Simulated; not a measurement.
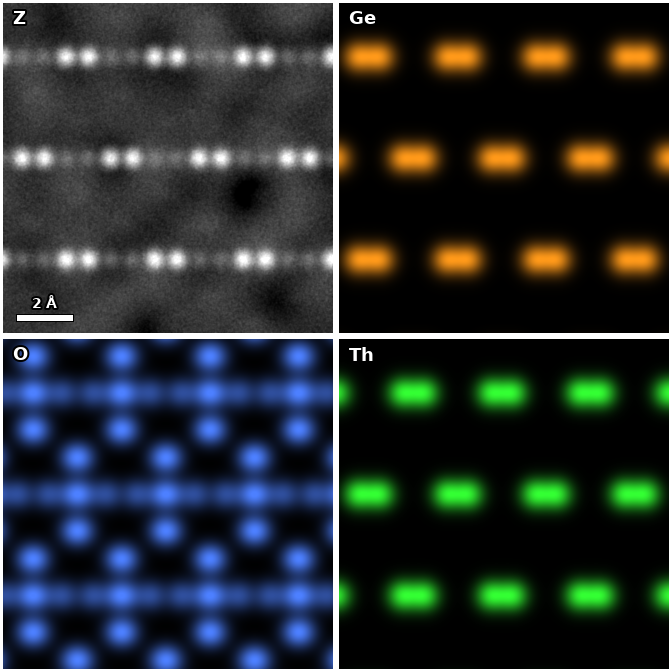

A crystal along [102]. Panel Z: The image is simulated as a sum over atoms of Z^1.6, blurred by a 0.50 Å probe (no channelling). The display is stretched by a gamma of 0.65; percentages refer to the linear signal. Shot noise and the speckle of an amorphous layer were added. The other panels are simulated element maps (the number of atoms of one element along the beam, blurred by 0.9 Å; each on its own scale, no channelling).

Which columns does each element occupy?

Answer. The projected cell (3.22 × 4.02 Å, 114°) holds 8 columns: 4 of O, 2 of Ge + O and 2 of Th + O. Columns shared by several elements: Th + O and Ge + O. The brightest columns of the Z-contrast image hold Th + O.

The crystal is ThGeO4 (I4_1/amd, No. 141). Model: the end point of a relaxation at fixed volume with DFT PBE, scalar-relativistic, plane waves, PAW.

Time and hardware: a run of the PBE fixed-volume relaxation behind this (12 atoms in its input) took 45 s of wall time on 8 threads (processor not recorded). The program was a development build.
